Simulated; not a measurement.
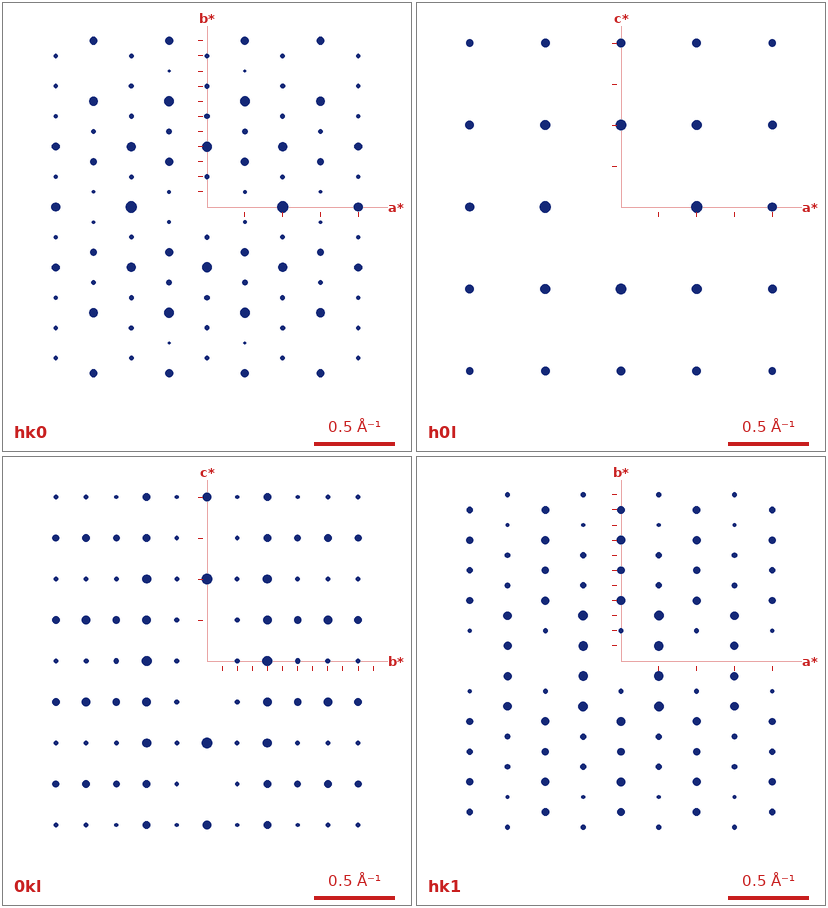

Four undistorted layers of reciprocal space, calculated for a single crystal (X-rays, kinematic |F|², B = 0.5 Å²). Tick marks count the reciprocal lattice steps of the conventional cell along each axis.

Q: Read the reciprocal cell and give the direct cell.

A: a* = 0.239, b* = 0.096, c* = 0.259 Å⁻¹; the cell is orthorhombic with a = 4.18 Å, b = 10.47 Å, c = 3.86 Å.

Q: Which reflection conditions do the layers show?

A: Reflections are present only under these conditions. hkl: h + k = 2n; hk0: h + k = 2n; h0l: h = 2n, l = 2n; 0kl: k = 2n; h00: h = 2n; 0k0: k = 2n; 00l: l = 2n. The lattice is C-centred (C). A few very weak reflections are below the display threshold.

Q: Which space groups fit?

A: The intensities have Laue symmetry mmm (the hk0 layer shows 2mm, hk1 shows 2mm). With these conditions the candidates are Cmc2_1 (No. 36), C2cm (No. 40), Cmcm (No. 63) (symbols for these axes; some are non-standard settings). Diffraction geometry alone does not choose among them; the structure has Cmcm. The compound is YGe. Structure: the geometry relaxed at fixed volume with the program, DFT PBEsol, scalar-relativistic, plane waves, PAW; the starting structure was generated, so it need not be a known form of this composition.

Timing: the PBEsol fixed-volume relaxation behind this (4 atoms in its input) took 20 s of wall time on 4 threads (processor not recorded). The command was `dft run input.yaml --threads 4 --pin off --max-ram 4096MiB --backend cpu --events-out ev --progress --plain --runs-dir out`. The program was a development build.
